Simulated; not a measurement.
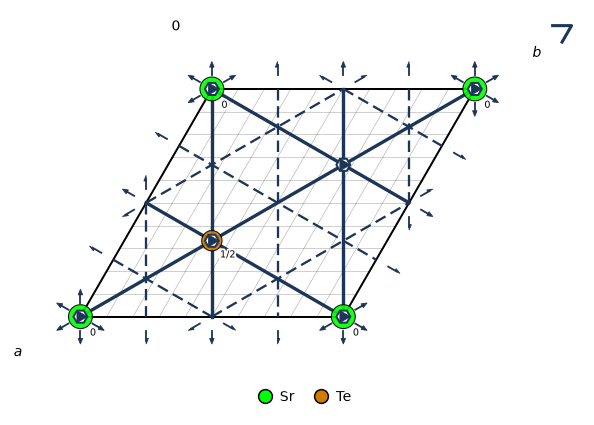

Plan of a unit cell projected along c (a down the page, b across); the numbers are heights as fractions of c, and atoms on the cell's edges are repeated. The grid marks tenths of a and b. The symmetry elements are drawn over the atoms. Graphical symbols as in the International Tables (origin upper left, heights as fractions; handed screw axes are marked by their printed symbols). Source: the geometry relaxed with the program, DFT PBEsol, scalar-relativistic, plane waves, PAW; the starting structure was generated, so it need not be a known form of this composition. Geometry calculated from the standardised cell; symmetry tolerance 0.002 Å.

a = 4.507 Å, b = 4.507 Å, c = 4.164 Å, α = 90.00°, β = 90.00°, γ = 120.00°.

Question: What does the cell contain?

Answer: 1 Sr, 1 Te: SrTe, Z = 1.

Question: Which space group?

Answer: P-6m2, No. 187, primitive hexagonal.

Question: Give the independent sites, coordinates to two places.

Answer:
| atom | site | symmetry | x | y | z |
| --- | --- | --- | --- | --- | --- |
| Sr | 1a | -6m2 | 0.00 | 0.00 | 0.00 |
| Te | 1f | -6m2 | 0.67 | 0.33 | 0.50 |

Timing: the PBEsol elastic-constant run behind this (2 atoms in its input) needed 84 s on 4 threads (processor not recorded). The program was a development build.
